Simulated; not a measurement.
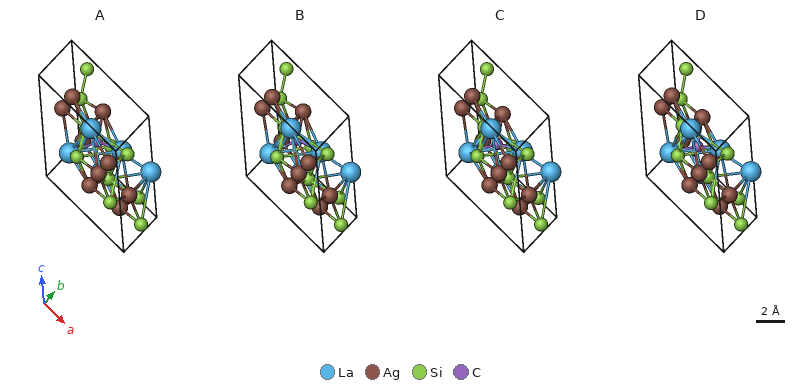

4 geometries from one relaxation of a defect cell of composition La₅Si₁₀Ag₁₀C, in shuffled order. A ball-and-stick model of the cell of the calculation (origin shifted), seen slightly off an axis.

Atoms near the defect were shaken at random by about 0.05 Å in each direction, so part of the fall in energy undoes that.

These are results of an electronic-structure code, DFT PBEsol, scalar-relativistic, plane waves, PAW, not measurements. Settings: plane-wave cutoff 420 eV; k-point mesh 3 × 3 × 3; occupations gaussian; smearing width 0.05 eV; no spin polarisation; atoms relaxed in a fixed cell; force threshold 0.03 eV/Å; at most 40 steps.

Question: Put them in the order of the run, from the start to the converged end.

Answer: D, C, A, B. They are steps 0, 2, 3, 7, at +1.252 eV per cell of the calculation, +0.336 eV per cell of the calculation, +0.175 eV per cell of the calculation relative to the last. The atom that moves furthest is the C atom (0.49 Å along [−1 3 3]). Largest moves by element: C 0.49 Å, Ag 0.42 Å, Si 0.30 Å, La 0.13 Å. The cell doesn't change. Among the contacts that change: Ag–La 3.447 → 3.875 Å, C–Si 2.292 → 1.875 Å, C–Si 2.251 → 1.875 Å, C–La 2.126 → 2.417 Å. New near contacts form, among them: C–Si (2.29 → 1.88 Å). Among the angles between lasting bonds that change: La–C–La 159.5° → 131.8°, La–C–Ag 97.2° → 114.1°, Ag–C–Si 70.0° → 84.4°. The energy falls by 1.252 eV per cell of the calculation in 6 accepted moves (7 points after the start). The largest force component goes from 3.3 to 0.019 eV/Å. 1 step only repeated the SCF at the same geometry. The run took 4.1 min on 8 threads of Arm Neoverse V1, on a shared host, peak memory 3.6 GiB.
